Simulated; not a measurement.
System: Zn, space group Pm-3m (No. 221).

Structure:
```
CELL_PARAMETERS angstrom
2.72759 0.00000 0.00000
0.00000 2.72759 0.00000
0.00000 0.00000 2.72759
ATOMIC_POSITIONS crystal
Zn 0.00000 0.00000 0.00000
```

Method: plane-wave DFT, scalar-relativistic PAW made under PBE with cores redone for the functional, no dispersion; the given relaxed cell is scaled uniformly, energy at zero smearing counts from the unscaled cell, pressure at the given Fermi-Dirac smearing is positive in compression. Level: BLYP, no spin polarisation.

wave cutoff 420 eV; smearing width 0.1 eV; k mesh 13×13×13.

V(given) is 20.29 Å³/atom.

Predict the energy change per atom and pressure against V/V(given). The V/V(given) takes the values 0.88, 0.92, 0.96, 1.00, 1.04, 1.08, 1.12.

A third-order Birch–Murnaghan fit gives V0 = 20.26 Å³/atom, B0 = 29.4 GPa and B′ = 6.1. The energy change per atom is 35.26 meV at V/V(given) 0.88 and 20.93 meV at 1.12; the lowest computed point is at V/V(given) 1.00 (0.00 meV). The pressure falls from 5.44 GPa at V/V(given) 0.88 to −2.38 GPa at 1.12, and changes sign near 1.00.

```json
{"V/V(given)": "0.88", "energy change per atom (meV)": "35.26", "pressure (GPa)": "5.44"}
{"V/V(given)": "0.92", "energy change per atom (meV)": "13.97", "pressure (GPa)": "3.11"}
{"V/V(given)": "0.96", "energy change per atom (meV)": "3.04", "pressure (GPa)": "1.33"}
{"V/V(given)": "1.00", "energy change per atom (meV)": "0.00", "pressure (GPa)": "-0.02"}
{"V/V(given)": "1.04", "energy change per atom (meV)": "2.92", "pressure (GPa)": "-1.05"}
{"V/V(given)": "1.08", "energy change per atom (meV)": "10.26", "pressure (GPa)": "-1.82"}
{"V/V(given)": "1.12", "energy change per atom (meV)": "20.93", "pressure (GPa)": "-2.38"}
```

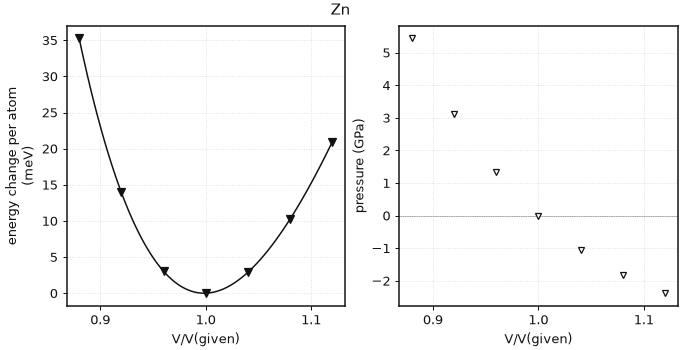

Time and hardware: 7 timed runs behind this (BLYP equation of state) needed 0.41 to 0.44 s of wall time each (median 0.42 s), on 2 threads of Intel Xeon 6975P-C (Granite Rapids). The hosts were shared, so the times are rough. The program was a development build.
